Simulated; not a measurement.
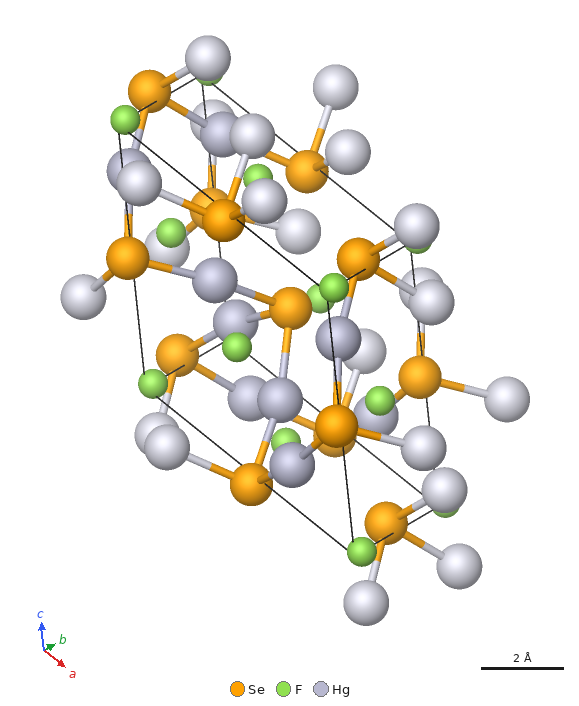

Crystal structure, ball-and-stick style, seen slightly off an axis. Atoms at the boundary of the simulation cell (the box) are drawn once for each face, edge or corner they touch. Neighbours across the faces are drawn wherever a bond reaches them, in fainter colours.

```yaml
crystal:
  lattice:
    - [-4.27503, 4.27503, 4.27503]
    - [4.27503, -4.27503, 4.27503]
    - [4.27503, 4.27503, -4.27503]
  atoms:
    - { symbol: Se, position: [0.54800, 0.54800, 0.54800] }
    - { symbol: Se, position: [0.50000, 0.00000, 0.95200] }
    - { symbol: Se, position: [0.95200, 0.50000, 0.00000] }
    - { symbol: Se, position: [0.00000, 0.95200, 0.50000] }
    - { symbol: F, position: [0.02800, 0.02800, 0.02800] }
    - { symbol: F, position: [0.50000, 0.00000, 0.47200] }
    - { symbol: F, position: [0.47200, 0.50000, 0.00000] }
    - { symbol: F, position: [0.00000, 0.47200, 0.50000] }
    - { symbol: Hg, position: [0.25000, 0.55500, 0.30500] }
    - { symbol: Hg, position: [0.75000, 0.94500, 0.19500] }
    - { symbol: Hg, position: [0.30500, 0.25000, 0.55500] }
    - { symbol: Hg, position: [0.19500, 0.75000, 0.94500] }
    - { symbol: Hg, position: [0.55500, 0.30500, 0.25000] }
    - { symbol: Hg, position: [0.94500, 0.19500, 0.75000] }
```

Calculation details: DFT, PAW plane waves, LDA; a basis cut at 420 eV, a 4×4×4 sampling of the Brillouin zone, Methfessel-Paxton smearing of 0.13 eV, no spin polarisation.

### How are the electrons shared out in a Bader analysis?

Hg +0.52 e; Se -0.02 e; F -0.77 e.

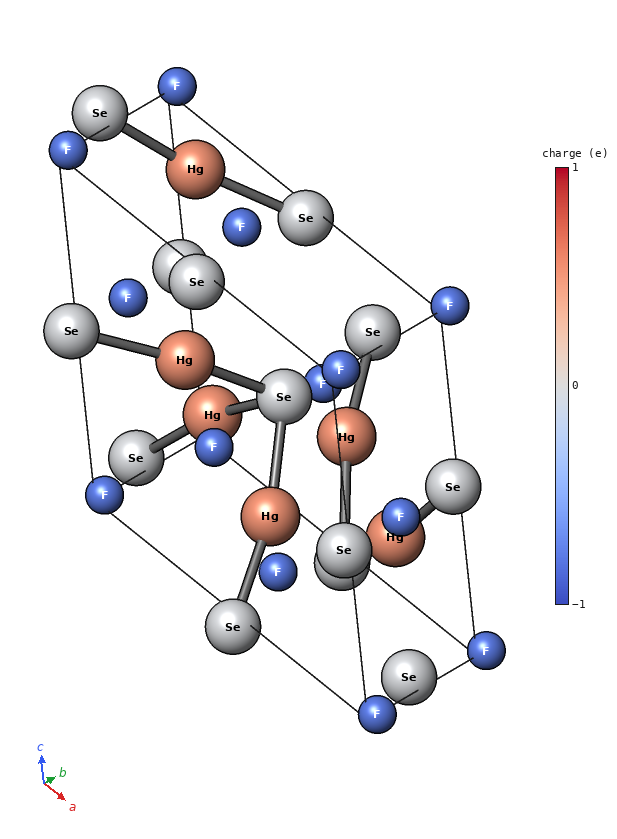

The atoms coloured by those charges.

The structure is a generated cell, made by putting these elements into a known structure type (the compound may or may not exist in this form); no relaxation was done. It was run through an electronic-structure code as a DFT input.

At this level of theory the cell isn't at rest (force components up to 1.5 eV/Å), so its distances can differ from those at equilibrium, the more so the softer the solid.

Run time: the run behind this (14 atoms in its input) needed 3.4 min of wall time on one thread (processor not recorded). Launch command: `dft run input.yaml --threads 1 --pin off --max-ram 2560MiB --backend cpu --events-out ev --progress --plain --runs-dir out`. The program was a development build.
